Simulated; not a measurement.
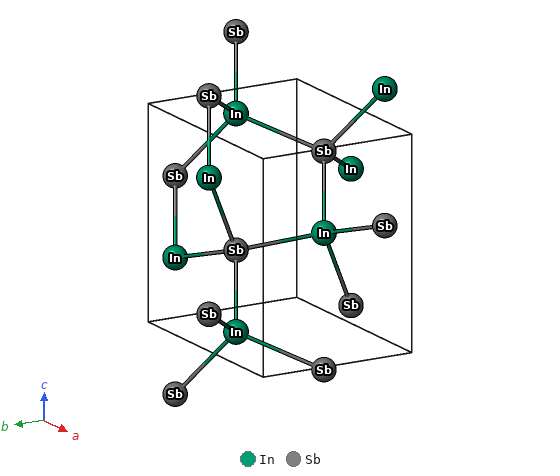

System InSb (space group P6_3mc, No. 186); source of the atomic positions: the geometry relaxed with DFT, PBE, PAW with the program's default frozen-core files, scalar-relativistic; the starting structure was generated, so it need not be a known form of this composition.

Bonds are taken as In–Sb below 3.2 Å; no other contact counts. The graph is simplified in the usual way: terminal and isolated atoms are pruned, two-connected atoms become edges.

### What kind of net remains, and which atoms are its nodes?

A uninodal 4-connected, three-periodic net: In and Sb are 4-connected nodes.

### Name the underlying net.

It is the lon net, known from lonsdaleite, wurtzite and tridymite.

### Is the net interpenetrated?

It is a single net, without interpenetration.

### How many nodes does the smallest cycle have?

Six.

The simplified net, drawn on the atoms' positions. Nodes are coloured by element. Edges to nodes outside the piece are drawn as stubs.

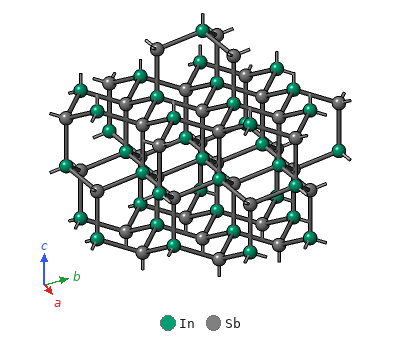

Cost: the run behind this (4 atoms in its input) needed 59 s (wall time) on one thread (processor not recorded). The program was a development build.
